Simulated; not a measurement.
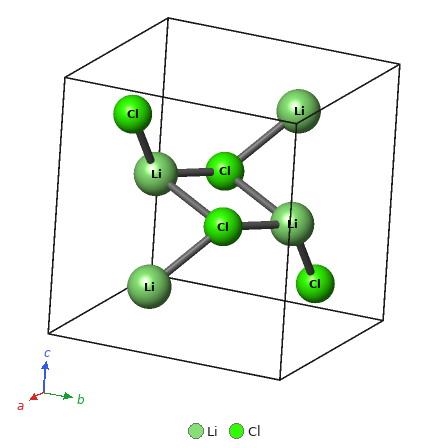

System: LiCl, space group I4/mcm (No. 140) (cell built by us, not taken from a database). The picture shows the cell.

Structure:
```xyz
8
Lattice="-4.1712 4.1712 2.5933 4.1712 -4.1712 2.5933 4.1712 4.1712 -2.5933" Properties=species:S:1:pos:R:3 pbc="T T T"
Li    5.3597    1.1885    0.0000
Li   -1.1885    2.9827    2.5933
Li    1.1885    2.9827    0.0000
Li    2.9827    1.1885    2.5933
Cl    1.2640    2.9072    2.5933
Cl    2.9072    1.2640    0.0000
Cl    1.2640    5.4352    0.0000
Cl    2.9072   -1.2640    2.5933
```

Computed with an electronic-structure code: elastic stress-strain coefficients at zero temperature from small strains of the given cell, Voigt order xx yy zz yz xz xy, Cartesian axes of the cell vectors; plane waves with PAW datasets, Γ-centred k mesh. Level: PBE, no spin polarisation.

wave cutoff 420 eV; k mesh 6×6×6; occupations fixed; ions relaxed; strain amplitude 0.002.

Describe the result: the Young's modulus as a function of direction in the xy, xz and yz planes.

Over all directions E runs from 1.8 to 37.5 GPa, a ratio of 21, a strong anisotropy; the crystal is close to a mechanical instability, so the softest values aren't well resolved. E is 1.8 GPa along x, 1.8 GPa along y and 25.2 GPa along z, and 36.5 GPa along the body diagonal x + y + z. The Hill averages are K = 22.6 GPa and G = 6.5 GPa, Poisson's ratio 0.37; K/G = 3.48.

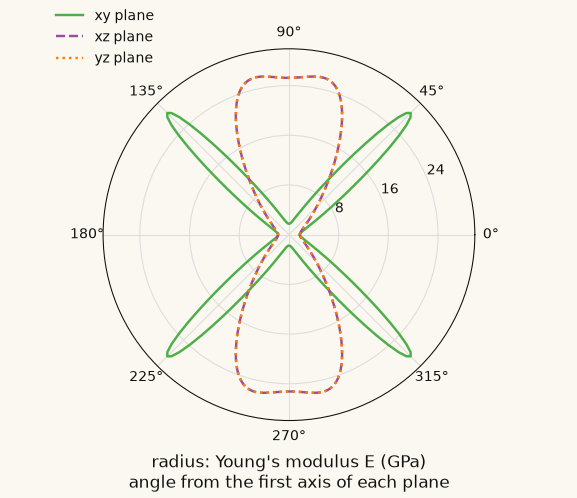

Time and hardware: a run of the PBE elastic-constant calculation behind this (8 atoms in its input) took 3.3 min of wall time on 4 threads of Intel Xeon Platinum 8259CL (Skylake/Cascade Lake), with a peak memory of 0.83 GiB. Launch command: `dft run input.yaml --threads 4 --pin off --max-ram 8192MiB --backend cpu --events-out ev --progress --plain --runs-dir out`. The host was shared, and the program was a development build.
